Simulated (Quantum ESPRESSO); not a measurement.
## BAs: single-point calculation

- system: BAs (Pm-3m, 2 atoms in the cell)
- method: Kohn-Sham DFT of a periodic cell, LDA, JTH 2.0 LDA, no spin polarisation (Quantum ESPRESSO 7.5)

The structure was built on a prototype by a generator; it need not be a known phase.

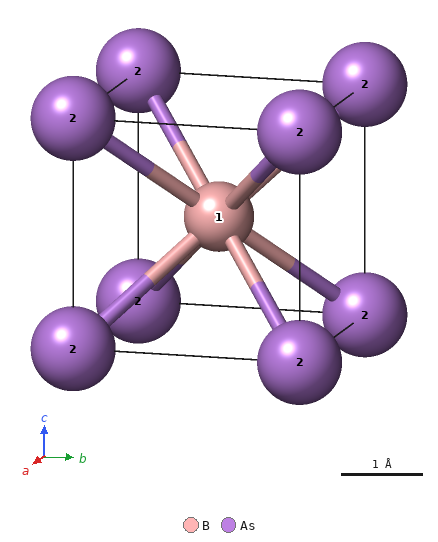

*The input geometry (ball-and-stick view of the cell of the calculation, seen slightly off an axis; atoms are numbered from 1 in the order of the input). An atom can appear more than once, as a periodic image.*

### Key numbers

- outcome: converged
- space group (tolerance 0.01 Å): Pm-3m (221)
- electrons treated: 18
- free energy: −4918.8996 eV
- Fermi energy: 12.216 eV
- gap on the k-point mesh: none (metallic)
- pressure: −5.49 GPa
- largest force (length of the vector): under 0.001 eV/Å
- hardware: 1 thread of Arm Neoverse V2, 24 GiB of memory available, shared host
- wall time: 4.7 s
- peak memory: 0.06 GiB

### Remarks

The settings depart from the standard set-up of this series, which can bear on the numbers.

### Input
```
&CONTROL
  calculation = 'scf'
  prefix = 'pwscf'
  outdir = './tmp'
  pseudo_dir = './pseudo'
  tprnfor = .true.
  tstress = .true.
  disk_io = 'nowf'
/
&SYSTEM
  ibrav = 0
  nat = 2
  ntyp = 2
  ecutwfc = 36
  ecutrho = 216
  nbnd = 15
  occupations = 'smearing'
  smearing = 'mv'
  degauss = 0.00999582
/
&ELECTRONS
  conv_thr = 4d-10
  electron_maxstep = 120
  mixing_beta = 0.5
/
ATOMIC_SPECIES
B     10.8100 B.LDA_PW-JTH.UPF
As    74.9216 As.LDA_PW-JTH.UPF
CELL_PARAMETERS angstrom
   2.9343700000    0.0000000000    0.0000000000
   0.0000000000    2.9343700000    0.0000000000
   0.0000000000    0.0000000000    2.9343700000
ATOMIC_POSITIONS crystal
B      0.5000000000    0.5000000000    0.5000000000
As     0.0000000000    0.0000000000    0.0000000000
K_POINTS automatic
9 9 9 0 0 0
```

Launched with:
```bash
OMP_NUM_THREADS=1 pw.x -in pw.in > pw.out
```

### What the program printed
```
This program is part of the open-source Quantum ESPRESSO suite
     for quantum simulation of materials; please cite
         "P. Giannozzi et al., J. Phys.:Condens. Matter 21 395502 (2009);
         "P. Giannozzi et al., J. Phys.:Condens. Matter 29 465901 (2017);
         "P. Giannozzi et al., J. Chem. Phys. 152 154105 (2020);
          URL
     in publications or presentations arising from this work. More details at

     file B.LDA_PW-JTH.UPF: wavefunction(s)  2S 0S 2P 0P renormalized
     file As.LDA_PW-JTH.UPF: wavefunction(s)  4S 0S 0P 3D 0D renormalized
     Message from routine setup:
     using ibrav=0 with symmetry is DISCOURAGED, use correct ibrav instead

     G-vector sticks info
     --------------------
     sticks:   dense  smooth     PW     G-vecs:    dense   smooth      PW
     Sum         517     349    113                 9093     4945     925

     Using Slab Decomposition

     bravais-lattice index     =            0
     lattice parameter (alat)  =       5.5452  a.u.
     unit-cell volume          =     170.5066 (a.u.)^3
     number of atoms/cell      =            2
     number of atomic types    =            2
     number of electrons       =        18.00
     number of Kohn-Sham states=           15
     kinetic-energy cutoff     =      36.0000  Ry
     charge density cutoff     =     216.0000  Ry
     scf convergence threshold =      4.0E-10
     mixing beta               =       0.5000
     number of iterations used =            8  plain     mixing
     Exchange-correlation= SLA PW NOGX NOGC
                           (   1   4   0   0   0   0   0)

     celldm(1)=   5.545156  celldm(2)=   0.000000  celldm(3)=   0.000000
     celldm(4)=   0.000000  celldm(5)=   0.000000  celldm(6)=   0.000000

     crystal axes: (cart. coord. in units of alat)
               a(1) = (   1.000000   0.000000   0.000000 )
               a(2) = (   0.000000   1.000000   0.000000 )
               a(3) = (   0.000000   0.000000   1.000000 )

     reciprocal axes: (cart. coord. in units 2 pi/alat)
               b(1) = (  1.000000  0.000000  0.000000 )
               b(2) = (  0.000000  1.000000  0.000000 )
               b(3) = (  0.000000  0.000000  1.000000 )

     PseudoPot. # 1 for B  read from file:
     B.LDA_PW-JTH.UPF
     Pseudo is Projector augmented-wave + core cor, Zval =  3.0
     Generated using ATOMPAW code
     Shape of augmentation charge: SINC**2
     Using radial grid of  906 points,  4 beta functions with:
                l(1) =   0
                l(2) =   0
                l(3) =   1
                l(4) =   1
     Q(r) pseudized with 0 coefficients

     PseudoPot. # 2 for As read from file:
     As.LDA_PW-JTH.UPF
     Pseudo is Projector augmented-wave + core cor, Zval = 15.0
     Generated using ATOMPAW code
     Shape of augmentation charge: BESSEL
     Using radial grid of 1057 points,  6 beta functions with:
                l(1) =   0
                l(2) =   0
                l(3) =   1
                l(4) =   1
                l(5) =   2
                l(6) =   2
     Q(r) pseudized with 0 coefficients

     atomic species   valence    mass     pseudopotential
     B                 3.00    10.81000     B ( 1.00)
     As               15.00    74.92160     As( 1.00)

     48 Sym. Ops., with inversion, found

   Cartesian axes

     site n.     atom                  positions (alat units)
         1        B      tau(   1) = (   0.5000000   0.5000000   0.5000000  )
         2        As     tau(   2) = (   0.0000000   0.0000000   0.0000000  )

     number of k points=    35  Marzari-Vanderbilt smearing, width (Ry)=  0.0100
                       cart. coord. in units 2pi/alat
        k(    1) = (   0.0000000   0.0000000   0.0000000), wk =   0.0027435
        k(    2) = (   0.0000000   0.0000000   0.1111111), wk =   0.0164609
        k(    3) = (   0.0000000   0.0000000   0.2222222), wk =   0.0164609
        k(    4) = (   0.0000000   0.0000000   0.3333333), wk =   0.0164609
        k(    5) = (   0.0000000   0.0000000   0.4444444), wk =   0.0164609
        k(    6) = (   0.0000000   0.1111111   0.1111111), wk =   0.0329218
        k(    7) = (   0.0000000   0.1111111   0.2222222), wk =   0.0658436
        k(    8) = (   0.0000000   0.1111111   0.3333333), wk =   0.0658436
        k(    9) = (   0.0000000   0.1111111   0.4444444), wk =   0.0658436
        k(   10) = (   0.0000000   0.2222222   0.2222222), wk =   0.0329218
        k(   11) = (   0.0000000   0.2222222   0.3333333), wk =   0.0658436
        k(   12) = (   0.0000000   0.2222222   0.4444444), wk =   0.0658436
        k(   13) = (   0.0000000   0.3333333   0.3333333), wk =   0.0329218
        k(   14) = (   0.0000000   0.3333333   0.4444444), wk =   0.0658436
        k(   15) = (   0.0000000   0.4444444   0.4444444), wk =   0.0329218
        k(   16) = (   0.1111111   0.1111111   0.1111111), wk =   0.0219479
        k(   17) = (   0.1111111   0.1111111   0.2222222), wk =   0.0658436
        k(   18) = (   0.1111111   0.1111111   0.3333333), wk =   0.0658436
        k(   19) = (   0.1111111   0.1111111   0.4444444), wk =   0.0658436
        k(   20) = (   0.1111111   0.2222222   0.2222222), wk =   0.0658436
        k(   21) = (   0.1111111   0.2222222   0.3333333), wk =   0.1316872
        k(   22) = (   0.1111111   0.2222222   0.4444444), wk =   0.1316872
        k(   23) = (   0.1111111   0.3333333   0.3333333), wk =   0.0658436
        k(   24) = (   0.1111111   0.3333333   0.4444444), wk =   0.1316872
        k(   25) = (   0.1111111   0.4444444   0.4444444), wk =   0.0658436
        k(   26) = (   0.2222222   0.2222222   0.2222222), wk =   0.0219479
        k(   27) = (   0.2222222   0.2222222   0.3333333), wk =   0.0658436
        k(   28) = (   0.2222222   0.2222222   0.4444444), wk =   0.0658436
        k(   29) = (   0.2222222   0.3333333   0.3333333), wk =   0.0658436
        k(   30) = (   0.2222222   0.3333333   0.4444444), wk =   0.1316872
        k(   31) = (   0.2222222   0.4444444   0.4444444), wk =   0.0658436
        k(   32) = (   0.3333333   0.3333333   0.3333333), wk =   0.0219479
        k(   33) = (   0.3333333   0.3333333   0.4444444), wk =   0.0658436
        k(   34) = (   0.3333333   0.4444444   0.4444444), wk =   0.0658436
        k(   35) = (   0.4444444   0.4444444   0.4444444), wk =   0.0219479

     Dense  grid:     9093 G-vectors     FFT dimensions: (  25,  25,  25)

     Smooth grid:     4945 G-vectors     FFT dimensions: (  24,  24,  24)

     Initial potential from superposition of free atoms

     starting charge      17.9996, renormalised to      18.0000
     Starting wfcs are   26 randomized atomic wfcs

     Self-consistent Calculation

     iteration #  1     ecut=    36.00 Ry     beta= 0.50
     Davidson diagonalization with overlap
     ethr =  1.00E-02,  avg # of iterations =  6.4

     Threshold (ethr) on eigenvalues was too large:
     Diagonalizing with lowered threshold

     Davidson diagonalization with overlap
     ethr =  1.84E-04,  avg # of iterations =  4.8

     total energy              =    -361.52373121 Ry
     estimated scf accuracy    <       0.03129654 Ry

     iteration #  2     ecut=    36.00 Ry     beta= 0.50
     Davidson diagonalization with overlap
     ethr =  1.74E-04,  avg # of iterations =  2.0

     total energy              =    -361.53181043 Ry
     estimated scf accuracy    <       0.00337698 Ry

     iteration #  3     ecut=    36.00 Ry     beta= 0.50
     Davidson diagonalization with overlap
     ethr =  1.88E-05,  avg # of iterations =  2.9

     total energy              =    -361.53243082 Ry
     estimated scf accuracy    <       0.00016039 Ry

     iteration #  4     ecut=    36.00 Ry     beta= 0.50
     Davidson diagonalization with overlap
     ethr =  8.91E-07,  avg # of iterations =  6.3

     total energy              =    -361.53245219 Ry
     estimated scf accuracy    <       0.00000242 Ry

     iteration #  5     ecut=    36.00 Ry     beta= 0.50
     Davidson diagonalization with overlap
     ethr =  1.35E-08,  avg # of iterations =  3.6

     total energy              =    -361.53245374 Ry
     estimated scf accuracy    <       0.00000029 Ry

     iteration #  6     ecut=    36.00 Ry     beta= 0.50
     Davidson diagonalization with overlap
     ethr =  1.60E-09,  avg # of iterations =  2.0

     total energy              =    -361.53245383 Ry
     estimated scf accuracy    <       0.00000004 Ry

     iteration #  7     ecut=    36.00 Ry     beta= 0.50
     Davidson diagonalization with overlap
     ethr =  2.31E-10,  avg # of iterations =  1.2

     End of self-consistent calculation

          k = 0.0000 0.0000 0.0000 (   619 PWs)   bands (ev):

   -23.9495 -23.9495 -23.9010 -23.9010 -23.9010  -3.3934  11.4813  11.4813
    11.4813  12.1161  18.1162  18.1162  21.4942  21.4942  21.4942

          k = 0.0000 0.0000 0.1111 (   619 PWs)   bands (ev):

   -23.9493 -23.9446 -23.9025 -23.9025 -23.9009  -3.2002   9.4550  11.6811
    11.6811  13.1383  18.3168  19.4449  21.0040  21.0040  21.1970

          k = 0.0000 0.0000 0.2222 (   635 PWs)   bands (ev):

   -23.9488 -23.9321 -23.9062 -23.9062 -23.9006  -2.6295   6.8601  12.2751
    12.2751  13.8645  18.9153  19.6471  19.6914  19.6914  23.1729

          k = 0.0000 0.0000 0.3333 (   630 PWs)   bands (ev):

   -23.9482 -23.9179 -23.9105 -23.9105 -23.9002  -1.7265   4.4862  13.2458
    13.2458  14.6155  17.9589  17.9589  18.3687  19.8930  25.8114

          k = 0.0000 0.0000 0.4444 (   618 PWs)   bands (ev):

   -23.9478 -23.9132 -23.9132 -23.9087 -23.9000  -0.7283   2.7285  14.5537
    14.5537  15.4452  16.1897  16.1897  17.1789  21.1096  23.7549

          k = 0.0000 0.1111 0.1111 (   631 PWs)   bands (ev):

   -23.9468 -23.9420 -23.9040 -23.9024 -23.9023  -3.0069   9.3092  10.1348
    11.8790  14.1134  19.0530  19.9806  20.0440  20.6375  21.5693

          k = 0.0000 0.1111 0.2222 (   628 PWs)   bands (ev):

   -23.9454 -23.9304 -23.9079 -23.9061 -23.9020  -2.4358   7.0371  10.3635
    12.4666  14.9345  17.9759  19.5572  20.0306  20.5897  23.5293

          k = 0.0000 0.1111 0.3333 (   630 PWs)   bands (ev):

   -23.9446 -23.9163 -23.9122 -23.9103 -23.9017  -1.5320   4.6763  11.2681
    13.4245  15.5152  16.3620  17.9903  19.3683  21.1766  26.3485

          k = 0.0000 0.1111 0.4444 (   618 PWs)   bands (ev):

   -23.9442 -23.9150 -23.9130 -23.9071 -23.9014  -0.5325   2.9195  12.4837
    14.2124  14.7067  16.3099  16.8985  18.1688  22.3632  24.5679

          k = 0.0000 0.2222 0.2222 (   621 PWs)   bands (ev):

   -23.9399 -23.9228 -23.9120 -23.9058 -23.9056  -1.8633   7.2722   8.0647
    13.0333  15.4762  16.2546  19.0364  20.4338  22.3666  25.0466

          k = 0.0000 0.2222 0.3333 (   621 PWs)   bands (ev):

   -23.9374 -23.9166 -23.9104 -23.9099 -23.9053  -0.9572   5.2360   8.6372
    13.6701  13.9477  16.8164  17.9934  19.8681  23.6939  26.5410

          k = 0.0000 0.2222 0.4444 (   619 PWs)   bands (ev):

   -23.9365 -23.9197 -23.9126 -23.9050 -23.9016   0.0460   3.4867   9.8007
    11.8843  15.1389  16.6303  17.7633  18.9152  24.7275  25.8776

          k = 0.0000 0.3333 0.3333 (   618 PWs)   bands (ev):

   -23.9323 -23.9216 -23.9095 -23.9093 -23.9006  -0.0474   5.9030   6.4972
    11.4868  14.7683  17.6205  17.7159  19.8565  25.2736  26.1279

          k = 0.0000 0.3333 0.4444 (   623 PWs)   bands (ev):

   -23.9303 -23.9249 -23.9120 -23.9090 -23.8929   0.9596   4.4045   7.3696
     9.6792  15.7509  17.0111  18.4896  19.3532  25.4387  26.1093

          k = 0.0000 0.4444 0.4444 (   620 PWs)   bands (ev):

   -23.9283 -23.9275 -23.9117 -23.9117 -23.8859   1.9614   5.4466   5.6809
     7.8765  16.2913  17.2252  19.1281  19.4638  24.9320  25.2595

          k = 0.1111 0.1111 0.1111 (   627 PWs)   bands (ev):

   -23.9418 -23.9418 -23.9040 -23.9038 -23.9038  -2.8135   9.2203  10.3386
    10.3386  15.1755  19.2052  19.9233  19.9233  21.1573  21.1573

          k = 0.1111 0.1111 0.2222 (   622 PWs)   bands (ev):

   -23.9413 -23.9293 -23.9078 -23.9076 -23.9035  -2.2420   7.2106  10.2687
    10.9459  16.0454  17.7457  18.8024  20.2316  21.2216  23.7747

          k = 0.1111 0.1111 0.3333 (   631 PWs)   bands (ev):

   -23.9407 -23.9150 -23.9121 -23.9120 -23.9031  -1.3375   4.8658  11.1027
    11.9434  15.5431  16.9038  17.2914  19.8245  22.0912  26.9926

          k = 0.1111 0.1111 0.4444 (   624 PWs)   bands (ev):

   -23.9404 -23.9149 -23.9148 -23.9057 -23.9029  -0.3369   3.1106  12.2272
    13.3030  13.9984  14.9998  18.0925  19.0461  23.3066  25.3191

          k = 0.1111 0.2222 0.2222 (   626 PWs)   bands (ev):

   -23.9349 -23.9226 -23.9118 -23.9074 -23.9072  -1.6693   7.4249   8.2725
    11.2344  15.6782  17.4090  18.4191  19.4891  23.1569  25.1089

          k = 0.1111 0.2222 0.3333 (   620 PWs)   bands (ev):

   -23.9327 -23.9164 -23.9116 -23.9100 -23.9068  -0.7629   5.4231   8.8128
    12.1579  13.7820  16.7248  18.2798  19.4081  24.3401  27.0878

          k = 0.1111 0.2222 0.4444 (   620 PWs)   bands (ev):

   -23.9320 -23.9195 -23.9144 -23.9066 -23.9010   0.2407   3.6783   9.9572
    12.0161  13.4511  15.0495  18.7874  19.3912  25.3411  26.3936

          k = 0.1111 0.3333 0.3333 (   618 PWs)   bands (ev):

   -23.9273 -23.9214 -23.9112 -23.9110 -23.9005   0.1464   6.0740   6.7075
    11.6308  13.0601  16.6454  18.6010  18.8455  25.6703  27.1034

          k = 0.1111 0.3333 0.4444 (   613 PWs)   bands (ev):

   -23.9253 -23.9247 -23.9138 -23.9107 -23.8927   1.1521   4.5971   7.5623
     9.8462  14.2414  15.6108  18.5936  19.0243  25.6748  26.3061

          k = 0.1111 0.4444 0.4444 (   616 PWs)   bands (ev):

   -23.9281 -23.9224 -23.9135 -23.9135 -23.8858   2.1486   5.6385   5.8925
     8.0458  15.2324  15.9190  18.0666  18.4328  25.8604  26.6971

          k = 0.2222 0.2222 0.2222 (   621 PWs)   bands (ev):

   -23.9222 -23.9222 -23.9116 -23.9112 -23.9112  -1.0960   7.6498   8.8923
     8.8923  15.1465  17.4455  17.4455  18.8456  25.5446  25.5446

          k = 0.2222 0.2222 0.3333 (   616 PWs)   bands (ev):

   -23.9218 -23.9161 -23.9158 -23.9109 -23.9077  -0.1888   5.9701   9.0230
     9.9107  13.6313  15.2169  17.7012  19.2545  26.3729  27.6245

          k = 0.2222 0.2222 0.4444 (   619 PWs)   bands (ev):

   -23.9214 -23.9191 -23.9188 -23.9105 -23.8983   0.8150   4.2473  10.0250
    11.2788  12.0923  13.1933  18.2950  19.1165  27.2443  27.4550

          k = 0.2222 0.3333 0.3333 (   618 PWs)   bands (ev):

   -23.9209 -23.9156 -23.9153 -23.9143 -23.9001   0.7184   6.5668   7.3344
    10.4563  12.0528  14.9135  16.2494  18.8805  27.0790  28.6204

          k = 0.2222 0.3333 0.4444 (   627 PWs)   bands (ev):

   -23.9241 -23.9184 -23.9150 -23.9127 -23.8921   1.7184   5.1685   8.1192
    10.3227  11.7117  13.5086  16.7515  17.8756  27.4302  28.2607

          k = 0.2222 0.4444 0.4444 (   625 PWs)   bands (ev):

   -23.9275 -23.9180 -23.9180 -23.9094 -23.8856   2.6969   6.2060   6.5228
     8.5513  12.8119  14.0745  15.5938  16.4301  28.1083  29.0301

          k = 0.3333 0.3333 0.3333 (   627 PWs)   bands (ev):

   -23.9205 -23.9202 -23.9202 -23.8998 -23.8998   1.6194   7.1250   8.3628
     8.3628  11.9906  13.8739  13.8739  17.5951  28.2737  29.7871

          k = 0.3333 0.3333 0.4444 (   624 PWs)   bands (ev):

   -23.9236 -23.9234 -23.9199 -23.8996 -23.8903   2.6028   6.0913   8.6603
     9.7216  10.7690  11.8077  14.6503  16.0337  29.0903  29.9708

          k = 0.3333 0.4444 0.4444 (   623 PWs)   bands (ev):

   -23.9268 -23.9231 -23.9231 -23.8947 -23.8853   3.5397   7.1142   7.5555
     9.3663  10.4872  12.2071  13.1619  14.2762  30.1452  30.7949

          k = 0.4444 0.4444 0.4444 (   630 PWs)   bands (ev):

   -23.9264 -23.9264 -23.9264 -23.8851 -23.8851   4.3916   8.1697   8.9071
     8.9071  10.0321  11.0828  11.0828  12.3960  31.3943  31.7005

     the Fermi energy is    12.2162 ev

!    total energy              =    -361.53245384 Ry
     total all-electron energy =      -361.532454 Ry
     estimated scf accuracy    <          2.1E-10 Ry
     smearing contrib. (-TS)   =       0.00010646 Ry
     internal energy E=F+TS    =    -361.53256030 Ry

     The total energy is F=E-TS. E is the sum of the following terms:
     one-electron contribution =    -151.85255078 Ry
     hartree contribution      =      62.51263041 Ry
     xc contribution           =     -23.72779966 Ry
     ewald contribution        =    -132.74683245 Ry
     one-center paw contrib.   =    -115.71800782 Ry

     convergence has been achieved in   7 iterations

     Forces acting on atoms (cartesian axes, Ry/au):

     atom    1 type  1   force =     0.00000000    0.00000000    0.00000000
     atom    2 type  2   force =     0.00000000    0.00000000    0.00000000

     Total force =     0.000000     Total SCF correction =     0.000000

     Computing stress (Cartesian axis) and pressure

          total   stress  (Ry/bohr**3)                   (kbar)     P=      -54.88
  -0.00037305   0.00000000   0.00000000          -54.88        0.00        0.00
   0.00000000  -0.00037305   0.00000000            0.00      -54.88        0.00
   0.00000000   0.00000000  -0.00037305            0.00        0.00      -54.88

=------------------------------------------------------------------------------=
   JOB DONE.
=------------------------------------------------------------------------------=
```

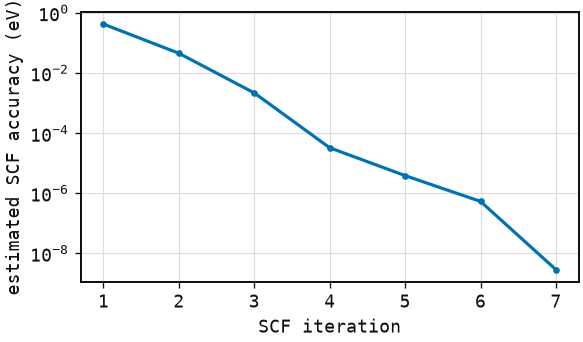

*Convergence of the self-consistent field: estimated SCF accuracy against the iteration.*

The field takes 7 iterations in all.
